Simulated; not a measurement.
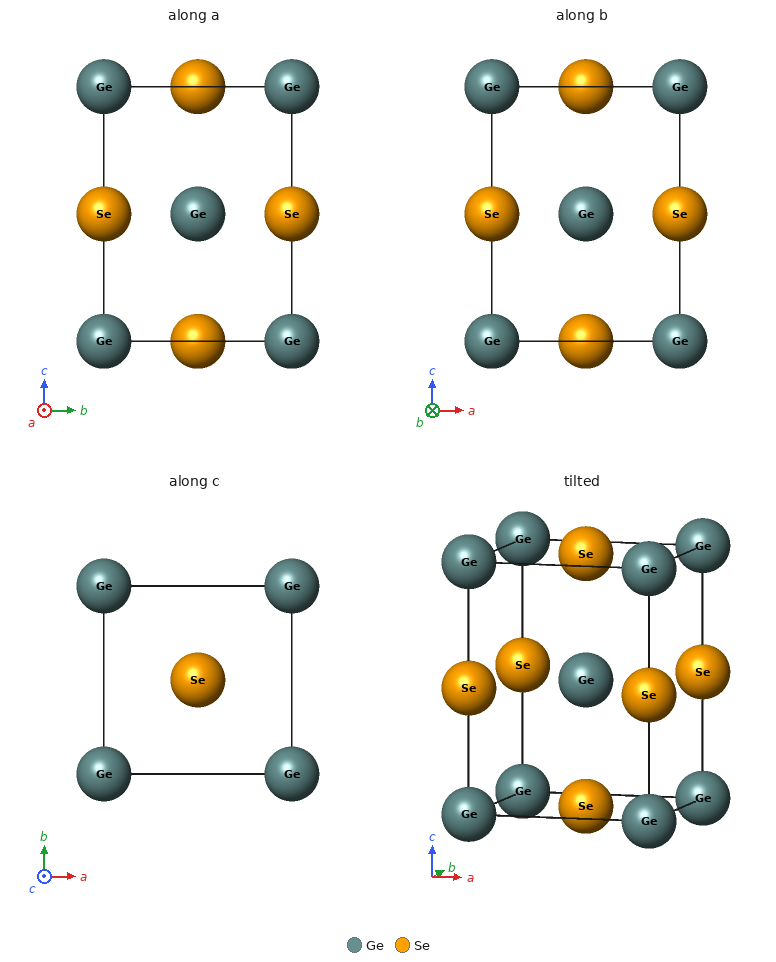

A spheres-only rendering, viewed along the a axis, along the b axis, along the c axis and slightly off an axis. The wireframe shows the conventional unit cell.

Lattice parameters: a = 4.1342 Å, b = 4.1342 Å, c = 5.6000 Å, α = 90.000°, β = 90.000°, γ = 90.000°.

Write down what is shown as a CIF with its space group and independent sites.

Answer.
```cif
data_structure
_symmetry_space_group_name_H-M 'I 4/m m m'
_symmetry_Int_Tables_number 139
_cell_length_a 4.1342
_cell_length_b 4.1342
_cell_length_c 5.6000
_cell_angle_alpha 90.000
_cell_angle_beta 90.000
_cell_angle_gamma 90.000
_cell_volume 95.71
loop_
_atom_site_label
_atom_site_type_symbol
_atom_site_symmetry_multiplicity
_atom_site_Wyckoff_symbol
_atom_site_fract_x
_atom_site_fract_y
_atom_site_fract_z
_atom_site_occupancy
Ge1 Ge 2 a 0.0000 0.0000 0.0000 1
Se1 Se 2 b 0.0000 0.0000 0.5000 1
```

Its origin is a structure type filled with these elements by a generator (whether the compound takes this form wasn't checked). The cell was then strained or its atoms displaced on purpose. A calculation with the program used it as input.

The PBE single point behind this (2 atoms in its input) took 1.5 s of wall time on 2 threads of AMD EPYC 7R13 (Zen 3), with a peak memory of 0.47 GiB. The command was `dft run input.yaml --threads 2 --pin off --max-ram 29491MiB --backend cpu --events-out ev --progress --plain --runs-dir out`. The host was shared, and the program was a development build.
